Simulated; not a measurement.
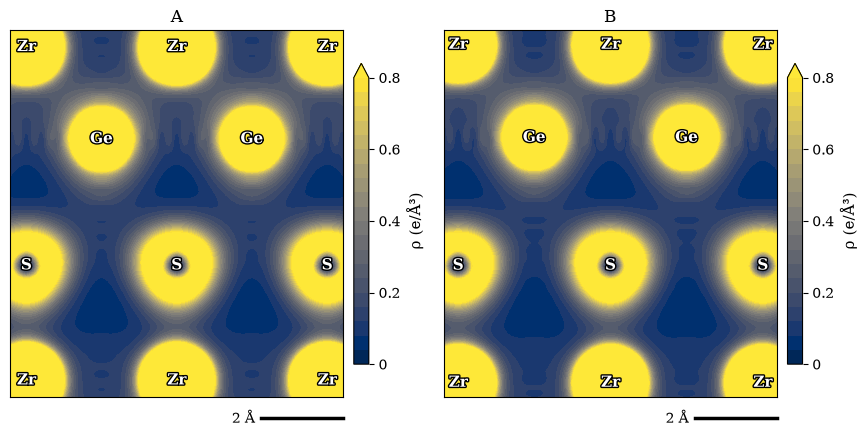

ZrGeS. The valence pseudo-density of two cells that differ in size, on the (100) plane of each (indices in the axes of the calculation cell), at one length scale and on one colour scale; one has 17.9 and the other 18.7 Å³ an atom.

Space group P4/nmm; started from the PbFCl prototype.

The calculation used DFT PBE, spin-orbit coupling, plane waves, PAW.

Q: Which panel shows the smaller cell, and what does the compression change?

A: Panel A is the smaller cell, by 4 % in volume. From the larger cell to the smaller, one Zr–S contact goes from 2.84 to 2.79 Å, and the density at its midpoint from 0.26 to 0.29 e/Å³; Zr–Ge goes from 2.92 to 2.88 Å; the pressure goes from −4.3 to 0.0 GPa.

Cost: of two timed runs behind this (inputs of 6 atoms), the shorter needed 1.9 min of wall time and the longer 4.4 min, on 4 threads of Arm Neoverse V1. The hosts were shared with other jobs. The program was a development build.
